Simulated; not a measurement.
**Geometry relaxation, with input and output: Gd (part 2 of 2)**

The same run, continued: Gd (P6₃/mmc, 4 atoms in the cell); DFT, PBEsol, PAW with the program's default frozen-core files, scalar-relativistic, spin-polarised; cutoff 420 eV, 10×10×3 k-mesh, Fermi–Dirac smearing of 0.1 eV, collinear spins. The structure was built on a prototype by a generator; it need not be a known phase. It belongs to a series of runs on one base structure; here: dhcp relaxed under pressure, PAW files.

Geometry of the input (Å; fractional positions):
```
3.5211  0.0000  0.0000
-1.7606  3.0494  0.0000
0.0000  0.0000  11.4437
Gd 0.0000  0.0000  0.0000
Gd 0.0000  0.0000  0.5000
Gd 0.3333  0.6667  0.2500
Gd 0.6667  0.3333  0.7500
```

Log, continued
```
SCF iter   1: F=—  HF=-36911.923806 eV  |F-HF|=—  |Δ(HF+E_count)|=         —  Δρ=6.47e-6 (↑1.70e-6 ↓6.47e-6)  dr2=5.18e-9  dr2_m=1.69e-8  M=29.283 μB ∫|m|=29.283 μB  β_m=0.65  ethr=1.60e-9  ⟨swp⟩=5.4  Hψ=26155  notcnv=0
preconditioner: auto → Kerker (q_TF=auto, 2.494 Å⁻¹)  [metal: Δε(μ)=0.011 eV  Ē_g=11.439 eV  σ=0.100 eV  W_gap=0.03  n_scr=38 (ndim 8)  ℏωp=26.7 eV  f_vac=0.000  D(μ)=8.10/eV (n_scr^D=78)]
spin=Collinear: Kerker preconditioning applied to the charge; magnetization (m = ρ↑ − ρ↓) channel mixes plain (no charge-response kernel on spin).
SCF iter   2: F=—  HF=-36911.923805 eV  |F-HF|=—  |Δ(HF+E_count)|=   9.37e-7  Δρ=2.57e-6 (↑6.93e-7 ↓2.57e-6)  dr2=1.24e-9  dr2_m=2.52e-9  M=29.283 μB ∫|m|=29.283 μB  β_m=0.65  ethr=7.19e-12  ⟨swp⟩=2.8  Hψ=6000  notcnv=0
SCF iter   3: F=—  HF=-36911.923805 eV  |F-HF|=—  |Δ(HF+E_count)|=   5.09e-9  Δρ=2.04e-7 (↑2.04e-7 ↓1.72e-7)  dr2=3.80e-11  dr2_m=2.08e-11  M=29.283 μB ∫|m|=29.283 μB  β_m=0.55  ethr=1.73e-12  ⟨swp⟩=2.0  Hψ=5766  notcnv=0
SCF iter   4: F=—  HF=-36911.923805 eV  |F-HF|=—  |Δ(HF+E_count)|=  1.24e-10  Δρ=1.30e-7 (↑9.73e-8 ↓1.30e-7)  dr2=2.51e-11  dr2_m=1.01e-11  M=29.283 μB ∫|m|=29.283 μB  β_m=0.78  ethr=1.00e-12  ⟨swp⟩=1.5  Hψ=4144  notcnv=0
SCF iter   5: F=—  HF=-36911.923805 eV  |F-HF|=—  |Δ(HF+E_count)|=  4.37e-11  Δρ=4.35e-8 (↑3.56e-8 ↓4.35e-8)  dr2=1.21e-12  dr2_m=1.59e-12  M=29.283 μB ∫|m|=29.283 μB  β_m=0.89  ethr=1.00e-12  ⟨swp⟩=1.0  Hψ=3360  notcnv=0
SCF iter   6: F=-36911.923805 eV  HF=-36911.923805 eV  |F-HF|=1.46e-11  |Δ(HF+E_count)|=    0.00e0  Δρ=1.69e-8 (↑1.51e-8 ↓1.69e-8)  dr2=1.07e-13  dr2_m=2.59e-13  M=29.283 μB ∫|m|=29.283 μB  ethr=1.00e-12  ⟨swp⟩=5.0  Hψ=13751  notcnv=0
SCF 4 converged in 6 iterations: F = -36911.923805 eV  dr2 = 1.07e-13
relax step   4: F+E_penalty+E_count = -36911.92380486 eV  Δ(F+E_penalty+E_count) = -1.412e-4 eV  max|allowed force component| = 6.650e-18 eV/Å  Δτ_max = 0.0000 Å  P = +0.031 GPa  Ω = 123.419 Å³  stress off target by 4.28e-3 GPa  SCF on the basis re-selected at this cell (its energy is not comparable with the rows above)  (6 SCF iters)
```

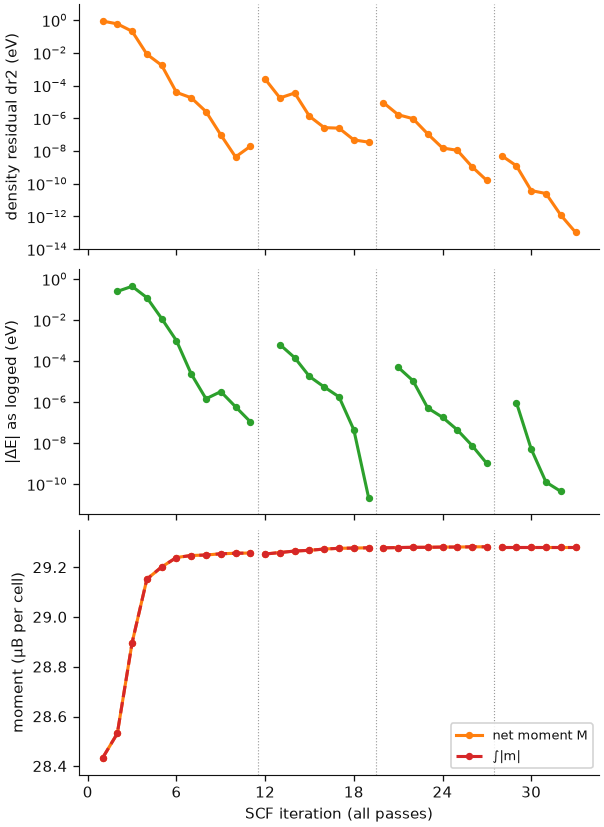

*Convergence of the self-consistent field: density residual dr2, size of the energy change and magnetic moment against the SCF iteration. The dotted lines part the SCF passes of the relaxation: geometry steps, rejected trials and re-solves on a re-selected basis.*

The passes take 11, 8, 8 and 6 iterations. The net moment goes from 28.4 to 29.3 μB per cell.

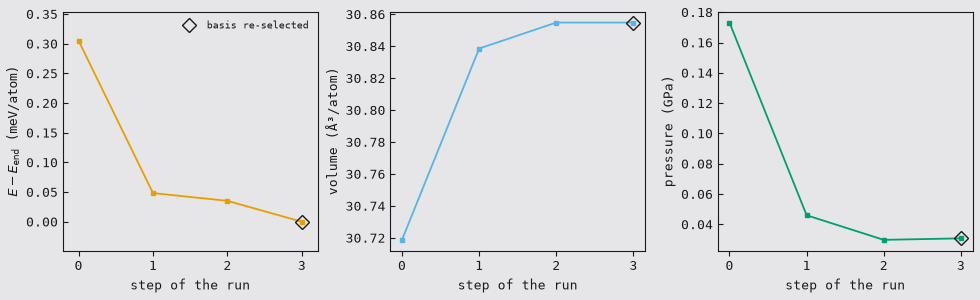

*Progress of the relaxation, step by step (the first geometry is step 0 here and step 1 in the log).*

The atoms keep their places relative to the cell (all moves are under 0.005 Å). The energy falls by 0.3 meV per atom in 2 geometry steps. All forces vanish by symmetry, so only the cell relaxes. Pressure: 0.17 GPa at the start and 0.03 GPa at the end. A last SCF at the same geometry on a re-selected plane-wave basis shifts the energy by next to nothing (0.0 meV per atom).

```
basis re-selected at this cell: Δ(F+E_penalty+E_count) = -1.412e-4 eV, ΔP = +0.001 GPa vs the last step (what re-selecting the basis moved, of the pressure what is left beyond the Pulay correction that the steps carried, after the strain that the cell walked since its last selection, with what the two solves' SCF thresholds leave and, on support functions, any second-order correction that the steps lacked; it is no measure of the basis error at this ecutwfc). This SCF's stress stands 4.28e-3 GPa from its target on what of the cell is left free (relax.cell.stress_tol is 3.00e-2 GPa) and its largest allowed force component is 6.65e-18 eV/Å (relax.f_tol is 5.00e-3 eV/Å): within both
WARN: an SCF from antiferromagnetic starting moments (-7.00, -7.00, 7.00, 7.00 Bohr magnetons, atom by atom) was not made, by what the run has read of turns of its moments that order reads lower: the deck asks for what bars it, or types moments that do (magnetization.spin_polarized, in the input reference, names some of the keys), or the run goes by scf.lower_state_search: light, the default, which as a rule tries one only behind a close that has lost an order of both signs, or on which an open d or half-filled 4f shell of a PAW file has lost a moment that was set nearer to Hund's than to what is left; or, under a Hubbard U, one that names an f shell that the input leaves bare beside given moments, or a larger moment for a shell of low spin that is given one. standard, with a start from the atoms, tries one behind each close (in a relaxation, ahead of its steps or at their end). To set out from that order, type those moments (crystal.atoms[].spin; where shells were raised to Hund's moment, beside crystal.symmetry.detect: false) under scf.lower_state_search: light. The bands of the close that named these starting moments, or of the one ahead of a search that led to it (under cold or Methfessel-Paxton smearing those of the Gaussian ahead of it) read a cost of -58.61 meV for the turn to them, carried on from a small turn
SCF converged after 6 iterations
Magnetization: 29.2829 μB (50.6414 up, 21.3586 down)
Absolute magnetization: 29.2829 μB (∫|ρ↑−ρ↓|, with the PAW one-centre terms)
Spin contamination: 0.0559 ħ² per cell (⟨S²⟩ above its minimum at these occupations)
Per-site moments (μB) at R_I (Å): [(7.156042147748815, 1.4461981974122997), (7.156042147748814, 1.4461981974122997), (7.1478777607202995, 1.4461981974123), (7.1478777607202995, 1.4461981974122997)]
Free energy (F): -36911.923805 eV
Harris-Foulkes:  -36911.923805 eV  (|F-HF|=1.46e-11)
Internal energy: -36911.649818 eV  (E = F + TS)
E sigma→0 (E₀):  -36911.786811 eV
Entropy (-TS):   -0.273987 eV (-68.497 meV/atom)
Fermi energy:    13.122830 eV
--- Per-component energies (eV) ---
  E_band       = -50.305265
  E_kinetic    = 1611.561283
  E_local      = -8186.479450  (includes V_loc(G=0)·N_el)
  E_nonlocal   = 1177.194108
  E_hartree    = 3391.074316
  E_xc         = -923.866607
  E_vxc        = -1006.327010  (∫ρ·V_xc dr)
  E_paw        = -25391.545072  (= ΣΔE_a)
  E_vpaw       = -428.402826  (= ΣTr[D̂ρ^β])
  E_aug_tail   = 0.000000  (compensation charges beyond the density's cutoff)
  E_ewald      = -8592.233079
  E_core_change = 2.644683  (= ΣΔE_core)
  E_smearing   = -0.273987  (= −TS)
  E_closure    = -0.000000  (closes the sum)
  Σ components = -36911.923805   (vs F -36911.923805, Δ=0.00e0)
--- Forces (eV/Å), atoms counted from 1 ---
  atom   1  Gd     0.00000000     0.00000000     0.00000000
  atom   2  Gd     0.00000000     0.00000000     0.00000000
  atom   3  Gd    -0.00000000    -0.00000000     0.00000000
  atom   4  Gd     0.00000000     0.00000000    -0.00000000
  max |Σ_I F_I| component: 1.16e-18 eV/Å
--- Stress (GPa, compression-positive) ---
        0.031276      -0.000000      -0.000000
       -0.000000       0.031276       0.000000
       -0.000000       0.000000       0.029863
  P = ⅓ Tr σ = 0.0308 GPa (0.308 kbar)
--- Band table (eV; the first three rows and the last of 56) ---
  k-point 0 ↑: bands = ["-31.8705", "-31.8320", "-31.8188", "-31.7797", "-9.7633", "-9.3380", "-9.3235", "-8.9989", "-8.9989", "-8.9413", "-8.9413", "-8.9338", "-8.9338", "-8.8753", "-8.8753", "-8.8600", "8.0368", "8.5907", "8.6001", "8.6203", "8.6279", "8.6555", "8.6565", "8.6565", "8.6577", "8.6577", "8.6581", "8.6882", "8.6882", "8.7065", "8.7105", "8.7105", "8.7188", "8.7188", "8.7433", "8.7433", "8.7453", "8.7870", "8.7870", "8.7908", "8.7908", "8.7915", "8.7921", "8.8058", "8.8064", "9.5942", "9.5991", "10.6122", "13.6596", "13.6925", "14.3658", "14.3658", "14.4351", "14.4351", "14.4595", "14.6537", "14.8809", "14.8809", "15.0150", "15.0150"]
  k-point 1 ↑: bands = ["-31.8646", "-31.8487", "-31.8019", "-31.7857", "-9.7073", "-9.5513", "-9.1007", "-8.9907", "-8.9907", "-8.9685", "-8.9685", "-8.9256", "-8.9064", "-8.9064", "-8.8837", "-8.8837", "8.2451", "8.5964", "8.6011", "8.6147", "8.6154", "8.6622", "8.6629", "8.6629", "8.6629", "8.6631", "8.6631", "8.6785", "8.6785", "8.6848", "8.6848", "8.7150", "8.7351", "8.7464", "8.7464", "8.7534", "8.7534", "8.7810", "8.7810", "8.7825", "8.7825", "8.7916", "8.7919", "8.8060", "8.8063", "8.8242", "10.2588", "10.5564", "13.6921", "14.0399", "14.1479", "14.4464", "14.4464", "14.4651", "14.5115", "14.5115", "14.7635", "14.7635", "14.8627", "14.8627"]
  k-point 2 ↑: bands = ["-31.8635", "-31.8269", "-31.8137", "-31.7766", "-9.7358", "-9.3474", "-9.3345", "-9.0618", "-9.0193", "-8.9875", "-8.9789", "-8.9561", "-8.9486", "-8.9406", "-8.8843", "-8.8711", "8.2939", "8.5979", "8.6088", "8.6301", "8.6375", "8.6523", "8.6527", "8.6577", "8.6590", "8.6604", "8.6626", "8.6912", "8.6923", "8.7035", "8.7116", "8.7147", "8.7147", "8.7160", "8.7368", "8.7417", "8.7497", "8.7771", "8.7779", "8.7810", "8.7811", "8.7846", "8.7892", "8.7927", "8.7955", "9.8279", "9.8315", "10.8766", "13.4178", "13.5775", "13.9090", "14.0840", "14.3701", "14.3907", "14.5926", "14.6174", "14.9649", "15.1021", "15.1298", "15.2477"]
  k-point 27 ↓: bands = ["-28.6700", "-28.6686", "-28.6520", "-28.6506", "-7.3644", "-7.3378", "-7.3309", "-7.2552", "-7.1530", "-7.1257", "-7.0524", "-7.0058", "-6.8562", "-6.7794", "-6.7441", "-6.7116", "12.4459", "12.4771", "12.6761", "12.8602", "13.1067", "13.1901", "13.2516", "13.3180", "13.6250", "13.6378", "13.6411", "13.6631", "13.7197", "13.7298", "13.7571", "13.7615", "13.7743", "13.7825", "13.8179", "13.8230", "13.8507", "13.8663", "13.8759", "13.8808", "13.9570", "13.9583", "13.9655", "13.9674", "14.0044", "14.0077", "14.0184", "14.0488", "14.0538", "14.0578", "14.1761", "14.1796", "14.7874", "14.8260", "14.9855", "15.0100", "16.5334", "16.5624", "17.6336", "17.7885"]
--- Relaxed structure (3 steps of the walk, 3 accepted, 1 SCFs on fresh bases) ---
  F+E_penalty+E_count = -36911.92380486 eV   max|allowed force component| = 6.650e-18 eV/Å   (the final SCF, on the basis selected at the relaxed cell)
  cell:  # Å, volume = 123.4194 Å³
    - [3.535387657450367, -2.898438577903452e-11, 0.0]
    - [-1.7676938287000825, 3.061735523592467, 0.0]
    - [0.0, 0.0, 11.401935575963579]
  atoms:
    - { symbol: Gd, position: [-3.4588825092989415e-35, 4.605251704288593e-36, -3.5061670039651717e-37] }
    - { symbol: Gd, position: [-3.700320920746017e-35, -5.9210379062851846e-36, 0.5000000000000001] }
    - { symbol: Gd, position: [0.3333333333333335, 0.666666666666667, 0.25000000000000006] }
    - { symbol: Gd, position: [0.6666666666666669, 0.3333333333333334, 0.7500000000000001] }
```

Trajectory as extended XYZ (Å, eV, eV/Å), 4 frames, from step=1 to step=4
```
4
Lattice="3.5211 0.0000 0.0000 -1.7606 3.0494 0.0000 0.0000 0.0000 11.4437" Properties=species:S:1:pos:R:3:forces:R:3 step=1 energy=-36911.92258 pressure_GPa=0.17
Gd    0.0000    0.0000    0.0000    0.0000   0.0000   0.0000
Gd    0.0000    0.0000    5.7219    0.0000   0.0000   0.0000
Gd    0.0000    2.0329    2.8609    0.0000   0.0000   0.0000
Gd    1.7606    1.0165    8.5828    0.0000   0.0000   0.0000
4
Lattice="3.5325 0.0000 0.0000 -1.7663 3.0593 0.0000 0.0000 0.0000 11.4144" Properties=species:S:1:pos:R:3:forces:R:3 step=2 energy=-36911.92361 pressure_GPa=0.05
Gd    0.0000    0.0000    0.0000    0.0000   0.0000   0.0000
Gd    0.0000    0.0000    5.7072    0.0000   0.0000   0.0000
Gd    0.0000    2.0395    2.8536    0.0000   0.0000   0.0000
Gd    1.7663    1.0198    8.5608    0.0000   0.0000   0.0000
4
Lattice="3.5354 0.0000 0.0000 -1.7677 3.0617 0.0000 0.0000 0.0000 11.4019" Properties=species:S:1:pos:R:3:forces:R:3 step=3 energy=-36911.92366 pressure_GPa=0.03
Gd    0.0000    0.0000    0.0000    0.0000   0.0000   0.0000
Gd    0.0000    0.0000    5.7010    0.0000   0.0000   0.0000
Gd    0.0000    2.0412    2.8505    0.0000   0.0000   0.0000
Gd    1.7677    1.0206    8.5515    0.0000   0.0000   0.0000
4
Lattice="3.5354 0.0000 0.0000 -1.7677 3.0617 0.0000 0.0000 0.0000 11.4019" Properties=species:S:1:pos:R:3:forces:R:3 step=4 energy=-36911.92380 pressure_GPa=0.03
Gd    0.0000    0.0000    0.0000    0.0000   0.0000   0.0000
Gd    0.0000    0.0000    5.7010    0.0000   0.0000   0.0000
Gd    0.0000    2.0412    2.8505    0.0000   0.0000   0.0000
Gd    1.7677    1.0206    8.5515    0.0000   0.0000   0.0000
```

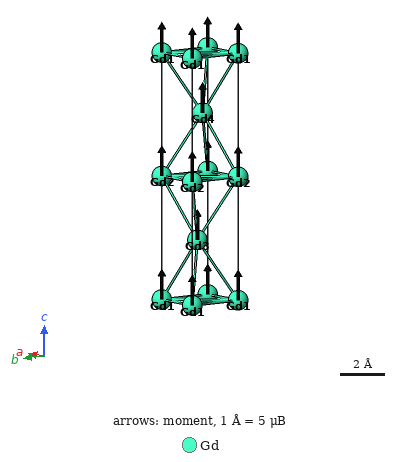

*Magnetic moments of the sites as black arrows (ball-and-stick view of the cell of the calculation, seen at an oblique angle; atoms are numbered from 1 in the order of the input); small moments hardly show. The run is collinear, so the axis drawn is arbitrary.*

Site moments: Gd1, Gd2 (7.16 μB); Gd3, Gd4 (7.15 μB). They are counted near the atoms and needn't add up to the moment of the cell.

The run behind this (4 atoms in its input) needed 65 s of wall time on 2 threads of Arm Neoverse V2, with a peak memory of 0.61 GiB. The command was `dft run input.yaml --threads 2 --pin off --max-ram 7168MiB --backend cpu --events-out ev --progress --plain --runs-dir out`. The host was shared, and the program was a development build.
